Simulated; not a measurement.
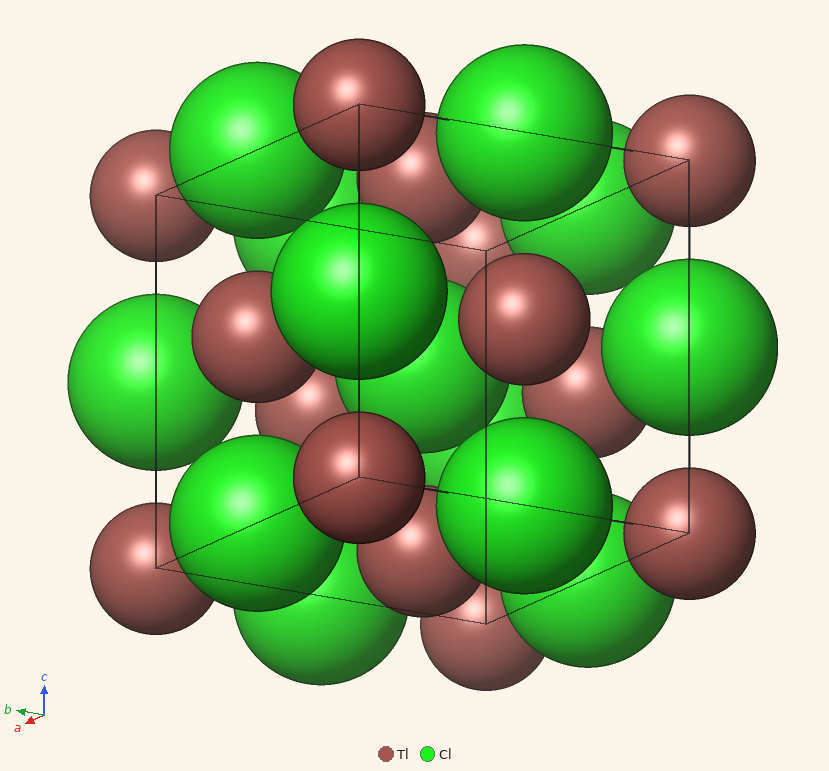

This space-filling model is shown from a general direction. The edges of the conventional unit cell are marked.

TlCl, space group Fm-3m (No. 225), a = 6.43 Å, b = 6.43 Å, c = 6.43 Å, α = 90.00°, β = 90.00°, γ = 90.00°.

Electronic-structure method: G0W0 on PBE0, plane waves, PAW. Parameters: a cutoff energy of 420 eV, k-points about 0.42 Å⁻¹ apart, no spin polarisation.

What is the band gap, if any?

Answer. An insulator with a GW gap of 4.45 eV on the k-mesh; by the Kohn–Sham levels that the GW step starts from, with a gap of 3.83 eV, direct.

The cell started as a structure type filled with these elements by a generator (whether the compound takes this form wasn't checked). Earlier steps of the study may have refined or changed the cell and positions. It was run through an electronic-structure code as a DFT input.

The run behind this (2 atoms in its input) took 53 s on one NVIDIA H100 GPU, with 2 threads of AMD EPYC 7R13 (Zen 3). The host was shared, so the time is rough. The program was a development build.
